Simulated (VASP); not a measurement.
## Molecular dynamics of SiC (part 2 of 5)

Continued. System: SiC (disordered cell, 16 atoms in the cell). Method: Kohn-Sham DFT of a periodic cell, PBE, VASP PAW PBE potentials, recommended, no spin polarisation (VASP 6.6.1); cutoff 520 eV, 3×2×3 k-mesh, Gaussian smearing of 0.1 eV. 

Geometry of the input (Å; fractional positions):
```
5.5030  0.6239  0.4400
0.0570  7.1005  -0.7558
-0.3224  0.5885  5.4389
Si 0.2791  0.2449  0.3863
Si 0.5253  0.7426  0.0002
Si 0.3272  0.9204  0.6212
Si 0.8117  0.8341  0.4328
Si 0.7200  0.1925  0.5593
Si 0.8968  0.9319  0.9000
Si 0.9990  0.5132  0.6232
Si 0.3052  0.4348  0.9759
C  0.2980  0.6143  0.3448
C  0.1786  0.8917  0.2206
C  0.3649  0.0832  0.0061
C  0.0865  0.2006  0.7743
C  0.9331  0.6294  0.0946
C  0.5705  0.5877  0.6118
C  0.6774  0.2325  0.9923
C  0.6503  0.4687  0.2346
```

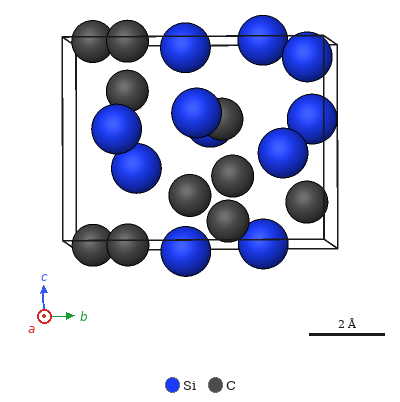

Figure 1. The starting structure (spheres-only view of the cell of the calculation, seen at an oblique angle). An atom can appear more than once, as a periodic image.

## OSZICAR, continued
```
RMM:   4    -0.888957080672E+02   -0.12528E-03   -0.12845E-03  1066   0.138E-01    0.763E-02
RMM:   5    -0.888957263593E+02   -0.18292E-04   -0.18197E-04   997   0.526E-02    0.434E-02
RMM:   6    -0.888957311382E+02   -0.47789E-05   -0.33150E-05   675   0.224E-02
     24 T=  4170. E= -.80810922E+02 F= -.88895731E+02 E0= -.88886358E+02  EK= 0.80848E+01 SP= 0.00E+00 SK= 0.00E+00
       N       E                     dE             d eps       ncg     rms          rms(c)
DAV:   1    -0.888510825072E+02    0.44644E-01   -0.70207E-02  1322   0.403E+00    0.433E-01
RMM:   2    -0.888567328862E+02   -0.56504E-02   -0.57471E-02   920   0.131E+00    0.111E-01
RMM:   3    -0.888572496102E+02   -0.51672E-03   -0.50808E-03   952   0.335E-01    0.114E-01
RMM:   4    -0.888573948769E+02   -0.14527E-03   -0.14314E-03  1051   0.147E-01    0.102E-01
RMM:   5    -0.888574182803E+02   -0.23403E-04   -0.20148E-04  1013   0.573E-02    0.500E-02
RMM:   6    -0.888574241600E+02   -0.58796E-05   -0.37721E-05   682   0.255E-02
     25 T=  4145. E= -.80821490E+02 F= -.88857424E+02 E0= -.88846341E+02  EK= 0.80359E+01 SP= 0.00E+00 SK= 0.00E+00
       N       E                     dE             d eps       ncg     rms          rms(c)
DAV:   1    -0.883492660294E+02    0.50815E+00   -0.48373E-01  1220   0.558E+00    0.500E-01
RMM:   2    -0.883594310832E+02   -0.10165E-01   -0.14979E-01   920   0.193E+00    0.208E-01
RMM:   3    -0.883604522177E+02   -0.10211E-02   -0.16336E-02   952   0.642E-01    0.130E-01
RMM:   4    -0.883607063573E+02   -0.25414E-03   -0.34745E-03  1015   0.262E-01    0.834E-02
RMM:   5    -0.883607551658E+02   -0.48808E-04   -0.64890E-04   985   0.114E-01    0.418E-02
RMM:   6    -0.883607659339E+02   -0.10768E-04   -0.16576E-04   988   0.535E-02    0.180E-02
RMM:   7    -0.883607676006E+02   -0.16667E-05   -0.35938E-05   685   0.242E-02
     26 T=  3895. E= -.80808212E+02 F= -.88360768E+02 E0= -.88348748E+02  EK= 0.75526E+01 SP= 0.00E+00 SK= 0.00E+00
       N       E                     dE             d eps       ncg     rms          rms(c)
DAV:   1    -0.876777081564E+02    0.68306E+00   -0.83618E-01  1102   0.642E+00    0.655E-01
RMM:   2    -0.876859574291E+02   -0.82493E-02   -0.16291E-01   920   0.189E+00    0.266E-01
RMM:   3    -0.876872330016E+02   -0.12756E-02   -0.20199E-02   944   0.702E-01    0.136E-01
RMM:   4    -0.876875250862E+02   -0.29208E-03   -0.41463E-03  1010   0.283E-01    0.770E-02
RMM:   5    -0.876875864836E+02   -0.61397E-04   -0.79067E-04   976   0.127E-01    0.428E-02
RMM:   6    -0.876876026038E+02   -0.16120E-04   -0.21322E-04  1031   0.590E-02    0.243E-02
RMM:   7    -0.876876042777E+02   -0.16738E-05   -0.38439E-05   701   0.253E-02
     27 T=  3571. E= -.80763640E+02 F= -.87687604E+02 E0= -.87675156E+02  EK= 0.69240E+01 SP= 0.00E+00 SK= 0.00E+00
       N       E                     dE             d eps       ncg     rms          rms(c)
DAV:   1    -0.874942852668E+02    0.19332E+00   -0.43708E-01  1080   0.482E+00    0.389E-01
RMM:   2    -0.875002193929E+02   -0.59341E-02   -0.89203E-02   920   0.145E+00    0.168E-01
RMM:   3    -0.875013473940E+02   -0.11280E-02   -0.13079E-02   969   0.529E-01    0.108E-01
RMM:   4    -0.875015187351E+02   -0.17134E-03   -0.24435E-03  1013   0.213E-01    0.638E-02
RMM:   5    -0.875015598086E+02   -0.41073E-04   -0.54716E-04   995   0.988E-02    0.313E-02
RMM:   6    -0.875015679936E+02   -0.81850E-05   -0.13120E-04   932   0.451E-02    0.162E-02
RMM:   7    -0.875015692473E+02   -0.12537E-05   -0.26877E-05   653   0.200E-02
     28 T=  3488. E= -.80738610E+02 F= -.87501569E+02 E0= -.87488552E+02  EK= 0.67630E+01 SP= 0.00E+00 SK= 0.00E+00
       N       E                     dE             d eps       ncg     rms          rms(c)
DAV:   1    -0.881421790801E+02   -0.64061E+00   -0.17387E-01  1240   0.348E+00    0.243E-01
RMM:   2    -0.881469728495E+02   -0.47938E-02   -0.50527E-02   920   0.116E+00    0.101E-01
RMM:   3    -0.881476056340E+02   -0.63278E-03   -0.61230E-03   965   0.371E-01    0.769E-02
RMM:   4    -0.881477155619E+02   -0.10993E-03   -0.12732E-03  1023   0.151E-01    0.433E-02
RMM:   5    -0.881477371816E+02   -0.21620E-04   -0.24518E-04   999   0.662E-02    0.168E-02
RMM:   6    -0.881477420826E+02   -0.49010E-05   -0.50893E-05   749   0.288E-02
     29 T=  3805. E= -.80770494E+02 F= -.88147742E+02 E0= -.88134096E+02  EK= 0.73772E+01 SP= 0.00E+00 SK= 0.00E+00
       N       E                     dE             d eps       ncg     rms          rms(c)
DAV:   1    -0.891817706434E+02   -0.10340E+01   -0.15003E-01  1256   0.371E+00    0.316E-01
RMM:   2    -0.891871247885E+02   -0.53541E-02   -0.65245E-02   920   0.130E+00    0.125E-01
RMM:   3    -0.891876066845E+02   -0.48190E-03   -0.63459E-03   943   0.394E-01    0.105E-01
RMM:   4    -0.891877315637E+02   -0.12488E-03   -0.16367E-03  1018   0.165E-01    0.870E-02
RMM:   5    -0.891877411103E+02   -0.95465E-05   -0.28843E-04   952   0.724E-02    0.474E-02
RMM:   6    -0.891877489419E+02   -0.78316E-05   -0.92992E-05   898   0.402E-02
     30 T=  4321. E= -.80809230E+02 F= -.89187749E+02 E0= -.89173532E+02  EK= 0.83785E+01 SP= 0.00E+00 SK= 0.00E+00
       N       E                     dE             d eps       ncg     rms          rms(c)
DAV:   1    -0.900152692793E+02   -0.82753E+00   -0.22652E-01  1212   0.451E+00    0.502E-01
RMM:   2    -0.900228223544E+02   -0.75531E-02   -0.10511E-01   920   0.165E+00    0.162E-01
RMM:   3    -0.900233316271E+02   -0.50927E-03   -0.91965E-03   935   0.501E-01    0.126E-01
RMM:   4    -0.900234671281E+02   -0.13550E-03   -0.22506E-03   996   0.207E-01    0.109E-01
RMM:   5    -0.900234758932E+02   -0.87651E-05   -0.45056E-04   967   0.907E-02    0.704E-02
RMM:   6    -0.900234838493E+02   -0.79561E-05   -0.14355E-04   946   0.499E-02    0.202E-02
RMM:   7    -0.900234872122E+02   -0.33630E-05   -0.39155E-05   711   0.254E-02
     31 T=  4747. E= -.80820001E+02 F= -.90023487E+02 E0= -.90010398E+02  EK= 0.92035E+01 SP= 0.00E+00 SK= 0.00E+00
       N       E                     dE             d eps       ncg     rms          rms(c)
DAV:   1    -0.904125467202E+02   -0.38906E+00   -0.25875E-01  1180   0.495E+00    0.619E-01
RMM:   2    -0.904222882877E+02   -0.97416E-02   -0.12700E-01   920   0.186E+00    0.181E-01
RMM:   3    -0.904228311291E+02   -0.54284E-03   -0.10348E-02   936   0.538E-01    0.130E-01
RMM:   4    -0.904229911127E+02   -0.15998E-03   -0.25330E-03   992   0.224E-01    0.113E-01
RMM:   5    -0.904230063466E+02   -0.15234E-04   -0.47958E-04   963   0.955E-02    0.711E-02
RMM:   6    -0.904230135304E+02   -0.71837E-05   -0.14978E-04   950   0.516E-02    0.259E-02
RMM:   7    -0.904230182468E+02   -0.47164E-05   -0.42077E-05   725   0.264E-02
     32 T=  4956. E= -.80812862E+02 F= -.90423018E+02 E0= -.90411462E+02  EK= 0.96102E+01 SP= 0.00E+00 SK= 0.00E+00
       N       E                     dE             d eps       ncg     rms          rms(c)
DAV:   1    -0.904254749456E+02   -0.24614E-02   -0.19494E-01  1236   0.476E+00    0.526E-01
RMM:   2    -0.904349739124E+02   -0.94990E-02   -0.10960E-01   920   0.181E+00    0.144E-01
RMM:   3    -0.904354732822E+02   -0.49937E-03   -0.77594E-03   935   0.468E-01    0.114E-01
RMM:   4    -0.904356221463E+02   -0.14886E-03   -0.18580E-03   994   0.191E-01    0.101E-01
RMM:   5    -0.904356377450E+02   -0.15599E-04   -0.32528E-04   955   0.788E-02    0.480E-02
RMM:   6    -0.904356469305E+02   -0.91856E-05   -0.10320E-04   946   0.412E-02    0.205E-02
RMM:   7    -0.904356495805E+02   -0.26500E-05   -0.23523E-05   644   0.199E-02
     33 T=  4968. E= -.80802231E+02 F= -.90435650E+02 E0= -.90424576E+02  EK= 0.96334E+01 SP= 0.00E+00 SK= 0.00E+00
       N       E                     dE             d eps       ncg     rms          rms(c)
DAV:   1    -0.901822428602E+02    0.25340E+00   -0.13422E-01  1258   0.441E+00    0.376E-01
RMM:   2    -0.901898655417E+02   -0.76227E-02   -0.79544E-02   920   0.153E+00    0.126E-01
RMM:   3    -0.901904369393E+02   -0.57140E-03   -0.59804E-03   945   0.373E-01    0.104E-01
RMM:   4    -0.901905621708E+02   -0.12523E-03   -0.14136E-03  1008   0.156E-01    0.660E-02
RMM:   5    -0.901905870409E+02   -0.24870E-04   -0.26357E-04  1035   0.644E-02    0.301E-02
RMM:   6    -0.901905917384E+02   -0.46975E-05   -0.51512E-05   766   0.293E-02
     34 T=  4846. E= -.80793833E+02 F= -.90190592E+02 E0= -.90180597E+02  EK= 0.93968E+01 SP= 0.00E+00 SK= 0.00E+00
       N       E                     dE             d eps       ncg     rms          rms(c)
DAV:   1    -0.897944517315E+02    0.39614E+00   -0.13582E-01  1240   0.442E+00    0.365E-01
RMM:   2    -0.898021997019E+02   -0.77480E-02   -0.82544E-02   920   0.156E+00    0.142E-01
RMM:   3    -0.898029454515E+02   -0.74575E-03   -0.76269E-03   951   0.412E-01    0.113E-01
RMM:   4    -0.898031054540E+02   -0.16000E-03   -0.18436E-03  1020   0.178E-01    0.913E-02
RMM:   5    -0.898031155274E+02   -0.10073E-04   -0.33700E-04   956   0.791E-02    0.383E-02
RMM:   6    -0.898031260745E+02   -0.10547E-04   -0.11170E-04   917   0.408E-02    0.110E-02
RMM:   7    -0.898031279421E+02   -0.18676E-05   -0.19369E-05   636   0.169E-02
     35 T=  4650. E= -.80787757E+02 F= -.89803128E+02 E0= -.89793999E+02  EK= 0.90154E+01 SP= 0.00E+00 SK= 0.00E+00
       N       E                     dE             d eps       ncg     rms          rms(c)
DAV:   1    -0.893551741659E+02    0.44795E+00   -0.12851E-01  1192   0.420E+00    0.343E-01
RMM:   2    -0.893620533442E+02   -0.68792E-02   -0.72814E-02   920   0.148E+00    0.125E-01
RMM:   3    -0.893626373027E+02   -0.58396E-03   -0.63241E-03   946   0.395E-01    0.101E-01
RMM:   4    -0.893627719321E+02   -0.13463E-03   -0.16709E-03  1028   0.174E-01    0.886E-02
RMM:   5    -0.893627710730E+02    0.85907E-06   -0.29038E-04   935   0.752E-02    0.394E-02
RMM:   6    -0.893627788288E+02   -0.77558E-05   -0.10636E-04   923   0.408E-02    0.136E-02
RMM:   7    -0.893627805115E+02   -0.16827E-05   -0.19497E-05   632   0.175E-02
     36 T=  4425. E= -.80783129E+02 F= -.89362781E+02 E0= -.89353558E+02  EK= 0.85797E+01 SP= 0.00E+00 SK= 0.00E+00
       N       E                     dE             d eps       ncg     rms          rms(c)
DAV:   1    -0.889327104037E+02    0.43007E+00   -0.95473E-02  1182   0.385E+00    0.310E-01
RMM:   2    -0.889384433400E+02   -0.57329E-02   -0.60260E-02   920   0.135E+00    0.113E-01
RMM:   3    -0.889389424183E+02   -0.49908E-03   -0.57007E-03   952   0.359E-01    0.920E-02
RMM:   4    -0.889390571379E+02   -0.11472E-03   -0.14504E-03  1043   0.159E-01    0.818E-02
RMM:   5    -0.889390555479E+02    0.15900E-05   -0.24390E-04   957   0.671E-02    0.405E-02
RMM:   6    -0.889390604760E+02   -0.49281E-05   -0.83151E-05   867   0.352E-02
     37 T=  4208. E= -.80779868E+02 F= -.88939060E+02 E0= -.88929427E+02  EK= 0.81592E+01 SP= 0.00E+00 SK= 0.00E+00
       N       E                     dE             d eps       ncg     rms          rms(c)
DAV:   1    -0.885767675521E+02    0.36229E+00   -0.80293E-02  1296   0.350E+00    0.271E-01
RMM:   2    -0.885813451535E+02   -0.45776E-02   -0.47415E-02   920   0.121E+00    0.974E-02
RMM:   3    -0.885817186461E+02   -0.37349E-03   -0.39723E-03   934   0.320E-01    0.835E-02
RMM:   4    -0.885818119905E+02   -0.93344E-04   -0.11303E-03  1031   0.142E-01    0.767E-02
RMM:   5    -0.885818142381E+02   -0.22476E-05   -0.19791E-04   977   0.594E-02    0.429E-02
RMM:   6    -0.885818173695E+02   -0.31313E-05   -0.59458E-05   802   0.297E-02
     38 T=  4025. E= -.80778605E+02 F= -.88581817E+02 E0= -.88571619E+02  EK= 0.78032E+01 SP= 0.00E+00 SK= 0.00E+00
       N       E                     dE             d eps       ncg     rms          rms(c)
DAV:   1    -0.883174857096E+02    0.26433E+00   -0.55106E-02  1248   0.320E+00    0.254E-01
RMM:   2    -0.883211810664E+02   -0.36954E-02   -0.37575E-02   920   0.108E+00    0.748E-02
RMM:   3    -0.883214736398E+02   -0.29257E-03   -0.28707E-03   931   0.277E-01    0.675E-02
RMM:   4    -0.883215443037E+02   -0.70664E-04   -0.82083E-04  1019   0.122E-01    0.636E-02
RMM:   5    -0.883215455340E+02   -0.12303E-05   -0.14049E-04   981   0.507E-02    0.384E-02
RMM:   6    -0.883215466748E+02   -0.11408E-05   -0.36087E-05   732   0.243E-02
     39 T=  3890. E= -.80778419E+02 F= -.88321547E+02 E0= -.88310530E+02  EK= 0.75431E+01 SP= 0.00E+00 SK= 0.00E+00
       N       E                     dE             d eps       ncg     rms          rms(c)
DAV:   1    -0.881663216745E+02    0.15522E+00   -0.44611E-02  1224   0.299E+00    0.237E-01
RMM:   2    -0.881694360557E+02   -0.31144E-02   -0.31723E-02   920   0.995E-01    0.734E-02
RMM:   3    -0.881696642192E+02   -0.22816E-03   -0.23202E-03   927   0.250E-01    0.669E-02
RMM:   4    -0.881697199822E+02   -0.55763E-04   -0.64974E-04  1012   0.109E-01    0.626E-02
RMM:   5    -0.881697205224E+02   -0.54020E-06   -0.11202E-04   954   0.449E-02    0.414E-02
RMM:   6    -0.881697201931E+02    0.32928E-06   -0.28287E-05   692   0.220E-02
     40 T=  3812. E= -.80779374E+02 F= -.88169720E+02 E0= -.88158155E+02  EK= 0.73903E+01 SP= 0.00E+00 SK= 0.00E+00
```

## Parts of OUTCAR
```
EDIFF = 1E-5
   ENCUT = 520
   GGA = PE
   IBRION = 0
   ISIF = 2
   ISMEAR = 0
   ISYM = 0
   LASPH = True
   LREAL = Auto
   NELM = 100
   NELMIN = 4
   NSW = 40
   POTIM = 1.0
   PREC = Accurate
   TEBEG = 900.0

 ion  position               nearest neighbor table
   1  0.279  0.245  0.386-  12 2.39  11 2.39   8 2.63   3 2.64   5 2.64   7 2.64
   2  0.525  0.743  0.000-  10 2.39  16 2.39  13 2.39  14 2.39   9 2.47  11 2.50   6 2.63   8 2.64
                             3 2.64   4 3.01
   3  0.327  0.920  0.621-  10 2.39  12 2.41  11 2.44  14 2.60   2 2.64   1 2.64   6 2.79   4 2.85
                             5 3.09
   4  0.812  0.834  0.433-  10 2.39  13 2.39  14 2.51   7 2.64   5 2.64   6 2.72   3 2.85   2 3.01
                             6 3.04
   5  0.720  0.192  0.559-  12 2.39  15 2.39   4 2.64   1 2.64   6 2.76   7 2.93   3 3.09
   6  0.897  0.932  0.900-  12 2.38  10 2.39  15 2.39  13 2.40   2 2.63   4 2.72   5 2.76   3 2.79
                             4 3.04
   7  0.999  0.513  0.623-  14 2.38  12 2.38   9 2.39   8 2.63   4 2.64   1 2.64   5 2.93
   8  0.305  0.435  0.976-  15 2.39   9 2.39  13 2.43  16 2.45  12 2.46  11 2.50   1 2.63   7 2.63
                             2 2.64
   9  0.298  0.614  0.345-   7 2.39   8 2.39   2 2.47
  10  0.179  0.892  0.221-   6 2.39   2 2.39   3 2.39   4 2.39
  11  0.365  0.083  0.006-   1 2.39   3 2.44   2 2.50   8 2.50
  12  0.086  0.201  0.774-   6 2.38   7 2.38   1 2.39   5 2.39   3 2.41   8 2.46
  13  0.933  0.629  0.095-   2 2.39   4 2.39   6 2.40   8 2.43
  14  0.571  0.588  0.612-   7 2.38   2 2.39   4 2.51   3 2.60
  15  0.677  0.233  0.992-   8 2.39   5 2.39   6 2.39
  16  0.650  0.469  0.235-   2 2.39   8 2.45

IMPORTANT INFORMATION: All symmetrisations will be switched off!
NOSYMM: (Re-)initialisation of all symmetry stuff for point group C_1.

----------------------------------------------------------------------------------------

                                     Primitive cell

  volume of cell :     215.9502

  direct lattice vectors                    reciprocal lattice vectors
     5.503010000  0.623884000  0.439950000     0.180893667 -0.000307821  0.010756650
     0.057024000  7.100507000 -0.755774000    -0.014514382  0.139256335 -0.015926837
    -0.322420000  0.588451000  5.438949000    -0.016649129  0.019375387  0.180775830

  length of vectors
     5.555709343  7.140843489  5.480182065     0.181213462  0.140913655  0.182571904

  position of ions in fractional coordinates (direct lattice)
     0.279070000  0.244893000  0.386298000
     0.525280000  0.742592000  0.000178000
     0.327156000  0.920410000  0.621182000
     0.811712000  0.834052000  0.432793000
     0.720043000  0.192489000  0.559293000
     0.896767000  0.931922000  0.900022000
     0.999006000  0.513193000  0.623208000
     0.305192000  0.434783000  0.975865000
     0.298000000  0.614304000  0.344837000
     0.178613000  0.891663000  0.220582000
     0.364859000  0.083249000  0.006126000
     0.086480000  0.200621000  0.774257000
     0.933131000  0.629399000  0.094565000
     0.570537000  0.587704000  0.611833000
     0.677391000  0.232530000  0.992251000
     0.650295000  0.468698000  0.234563000

  ion indices of the primitive-cell ions
   primitive index   ion index
                 1           1
                 2           2
                 3           3
                 4           4
                 5           5
                 6           6
                 7           7
                 8           8
                 9           9
                10          10
                11          11
                12          12
                13          13
                14          14
                15          15
                16          16

----------------------------------------------------------------------------------------

 KPOINTS: k-points

Automatic generation of k-mesh.
 Grid dimensions read from file:
 generate k-points for:    3    2    3

 Generating k-lattice:

  Cartesian coordinates                     Fractional coordinates (reciprocal lattice)
     0.060297889 -0.000102607  0.003585550     0.333333333 -0.000000000  0.000000000
    -0.007257191  0.069628167 -0.007963419     0.000000000  0.500000000  0.000000000
    -0.005549710  0.006458462  0.060258610     0.000000000  0.000000000  0.333333333

  Length of vectors
     0.060404487  0.070456827  0.060857301

  Shift w.r.t. Gamma in fractional coordinates (k-lattice)
     0.000000000  0.000000000  0.000000000

 Subroutine IBZKPT returns following result:
 ===========================================

 Found     10 irreducible k-points:

 Following reciprocal coordinates:
            Coordinates               Weight
  0.000000  0.000000  0.000000      1.000000
  0.333333  0.000000  0.000000      2.000000
 -0.000000  0.500000  0.000000      1.000000
  0.333333  0.500000  0.000000      2.000000
  0.000000  0.000000  0.333333      2.000000
  0.333333 -0.000000  0.333333      2.000000
 -0.333333  0.000000  0.333333      2.000000
  0.000000  0.500000  0.333333      2.000000
  0.333333  0.500000  0.333333      2.000000
 -0.333333  0.500000  0.333333      2.000000
```

Run time: the PBE dynamics run behind this (16 atoms in its input) took 27 min on one MPI rank of Intel Xeon Platinum 8488C (Sapphire Rapids). Launch command: `mpirun -np 1 vasp_std > vasp.out`. The host was shared with other jobs, which can slow a run.
